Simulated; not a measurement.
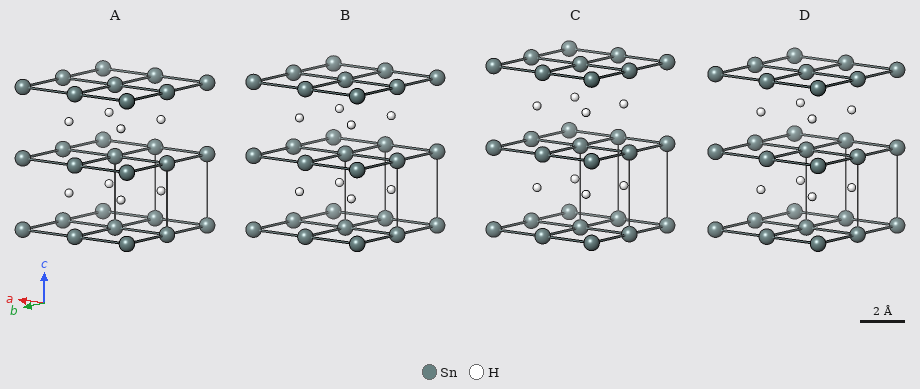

4 geometries from one relaxation of solid SnH (a generated structure, set up in P4/mmm) (coarse preliminary run), in shuffled order. Style: ball-and-stick. Shown: the cell of the calculation, repeated 2 × 2 × 2 with one cell outlined, from a free direction.

The calculation used DFT PBE, scalar-relativistic, plane waves, PAW. Set-up: plane-wave cutoff 420 eV; k-point mesh 6 × 6 × 4; occupations gaussian; smearing width 0.1 eV; no spin polarisation; cell and atoms relaxed; force threshold 0.04 eV/Å; at most 70 steps.

> Put them in the order of the run, from the start to the converged end.

C, D, B, A. They are steps 0, 1, 2, 5, at +139 meV per atom, +42.1 meV per atom, +9.7 meV per atom relative to the last. Over 4 accepted moves (5 points after the start) the energy falls by 139 meV per atom. All forces vanish by symmetry, so only the cell relaxes. The pressure goes from 4.61 to −0.05 GPa. The SCF was repeated once at an unchanged geometry on a basis and grid sized afresh for the cell, which shifted the energy by 0.4 meV per atom at most. No atom moves by more than 0.005 Å relative to the cell. Cell: a = b 2.870 → 3.049 Å (+6.2 %), c 3.854 → 3.366 Å (−12.7 %). Volume −1.4 %. Among the contacts that change: Sn–Sn 2.870 → 3.049 Å. The space group stays P4/mmm (No. 123).

Limits of the set-up: the k-point mesh may be coarse for a cell with partly filled bands.

The PBE cell relaxation behind this (2 atoms in its input) took 3 s on one thread of Intel Xeon 6975P-C (Granite Rapids), with a peak memory of 0.36 GiB. The command was `dft run input.yaml --threads 1 --pin off --max-ram 2560MiB --backend cpu --events-out ev --progress --plain --runs-dir out`. The host was shared, so the time is rough. The program was a development build.
